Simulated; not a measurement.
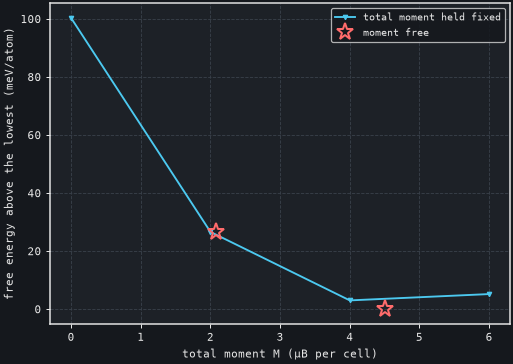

Fixed-spin-moment scan.
System: FeSn₇O₁₆ (defect cell, 24 atoms in the cell).
Method: DFT, LDA+U, PAW, plane waves, scalar-relativistic; cutoff 420 eV, 2×1×2 k-mesh, Fermi–Dirac smearing of 0.01 eV, collinear spins, U = 5.3 eV on Fe d.

Question: What does the curve say about the magnetic state?

Answer: Among the held moments the energy is lowest at M = 4 μB. The best free run ends at M = 4.5 μB, at or below every held value. Antiparallel orders weren't tried, and these are the states found from these starts; lower ones may exist.

Question: How far does the point at M = 0 lie above the minimum?

Answer: About 100 meV/atom. That run is non-magnetic, so this is the energy of forming the moments.

Time and hardware: 6 timed runs behind this (inputs of 24 atoms) took 6.2 to 13 s of wall time each (median 8.5 s), on 4 threads of Arm Neoverse V2. The hosts were shared, so the times are rough. The program was a development build.
